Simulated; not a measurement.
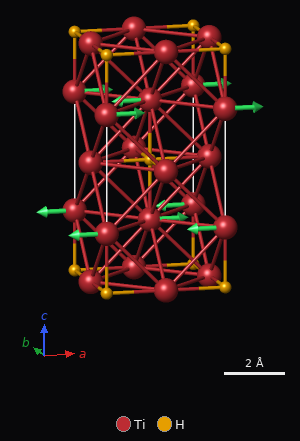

One vibrational mode of a crystal of Ti4H (a generated structure) at the zone centre. The green arrows are the displacements of the atoms (eigenvector over the root of the mass), of arbitrary overall length and sign. A ball-and-stick model of the conventional cell (2 times the calculation's cell), seen slightly off an axis. Lengths and directions refer to the drawn axes.

All numbers below come from an electronic-structure code, DFT PBE, scalar-relativistic, plane waves, PAW.

Input
```yaml
crystal:
  lattice:
    - [-2.0803092387, 2.0803092387, 4.1192104574]
    - [2.0803092387, -2.0803092387, 4.1192104574]
    - [2.0803092387, 2.0803092387, -4.1192104574]
  atoms:
    - { symbol: Ti, position: [0.2509899246, 0.2509899246, 0.0] }
    - { symbol: Ti, position: [0.7490100754, 0.7490100754, 0.0] }
    - { symbol: Ti, position: [0.5, 0.0, 0.5] }
    - { symbol: Ti, position: [0.0, 0.5, 0.5] }
    - { symbol: H, position: [0.0, 0.0, 0.0] }
basis:
  ecutwfc: 420
kpoints:
  mp_grid: { grid: [12, 12, 12] }
hamiltonian:
  xc: pbe
scf:
  occupations: { method: fermi_dirac, width: 0.15 }
output:
  eigenvalues: true
phonons:
  method: dfpt
  eigenvectors: true
```

Command:
```bash
dft run input.yaml --threads 1 --pin off --max-ram 2560MiB --backend cpu --events-out ev --progress --plain --runs-dir out
```

The frequencies depend somewhat on the k-mesh and the smearing.

What mode is this, and where does it lie in the spectrum?

Answer. This is the E_g mode (doubly degenerate; one member of the set is drawn) at 210 cm⁻¹, optical level 5 of 8, counted from below, Raman-active by symmetry. The Ti (4c) and H atoms stay at rest; atoms of one kind move against one another, with no net shift of their sublattice.

Time and hardware: the PBE phonon run behind this took 25 min of wall time on one thread of Intel Xeon at 2.7 GHz, with a peak memory of 1.9 GiB. The host was shared, so the time is rough. The program was a development build.
